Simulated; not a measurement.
Consider BeSe.

The calculation's input:

```
crystal:
  lattice:
    - [0.0, 2.5036043133, 2.6393412809]
    - [2.5036043133, 0.0, 2.6393412809]
    - [2.5036043133, 2.5036043133, 0.0]
  atoms:
    - { symbol: Be, position: [0.0, 0.0, 0.0] }
    - { symbol: Se, position: [0.25, 0.25, 0.25] }
kpoints:
  mp_grid: { grid: [8, 8, 8] }
  band_path:
    path:
      - [0.0, 0.0, 0.0]
      - [-0.5, -0.5, 0.0]
      - [-0.375, -0.375, 0.25]
      - [-0.375, 0.0, 0.375]
      - [0.0, 0.0, 0.5]
      - [-0.5, -0.25, 0.25]
      - [0.0, 0.5, 0.5]
    npoints: 1
hamiltonian:
  xc: r2scan
scf:
  occupations: { method: fixed }
  n_extra_bands: 4
output:
  forces: true
  stress: true
  eigenvalues: true
  write_density: true
  write_potential: true
  elf: true
  volumetric_format: npy
```

Command:

```sh
dft run input.yaml --threads 2 --pin off --max-ram 29491MiB --backend cpu --events-out ev --progress --plain --runs-dir out
```

Below, planes, directions and counts refer to the conventional cell (a = 3.54 Å, b = 3.54 Å, c = 5.28 Å, α = 90.00°, β = 90.00°, γ = 90.00°).

Space group I-4m2; started from the zincblende prototype, which need not be the ambient phase; changed on purpose from its base cell (epitaxial xy strain -3.0%); computed pressure about 3 GPa in this cell.

The calculation used DFT, r2SCAN, plane waves, PAW.

Q: Predict the valence pseudo-density and electron localisation function between the atoms.

A: Be–Se (2.21 Å): ρ is about 0.62 e/Å³ halfway; the ELF peaks at about 0.90 between the atoms, as expected for a polar covalent bond.

Q: Does the calculation give a band gap?

A: It is gapped, with a Kohn–Sham gap of 2.8 eV at the computed k-points, an upper bound to the gap of this method.

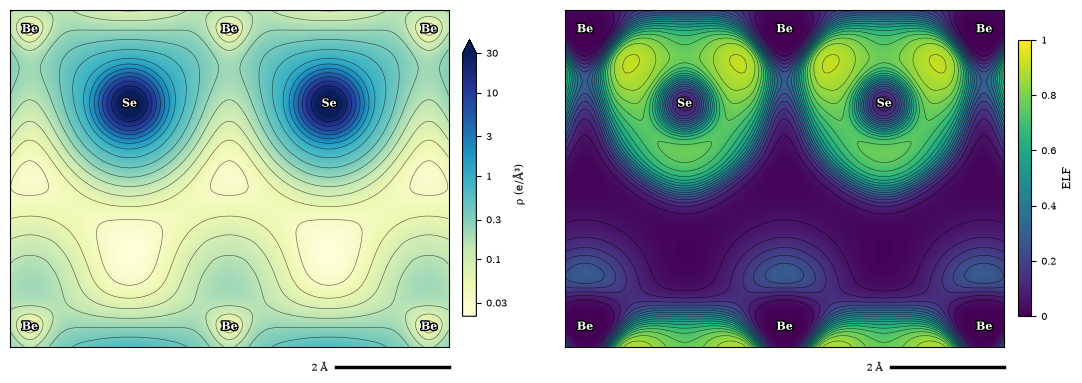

Computed valence pseudo-density and electron localisation function on the (100) plane of the conventional cell, in this order. 

The density is the valence pseudo-density of a PAW calculation; it isn't the true density close to the nuclei.

Timing: the r2SCAN single point behind this (2 atoms in its input) needed 3.3 s of wall time on 2 threads of AMD EPYC 7R13 (Zen 3), with a peak memory of 0.55 GiB. The host was shared with other jobs. The program was a development build.
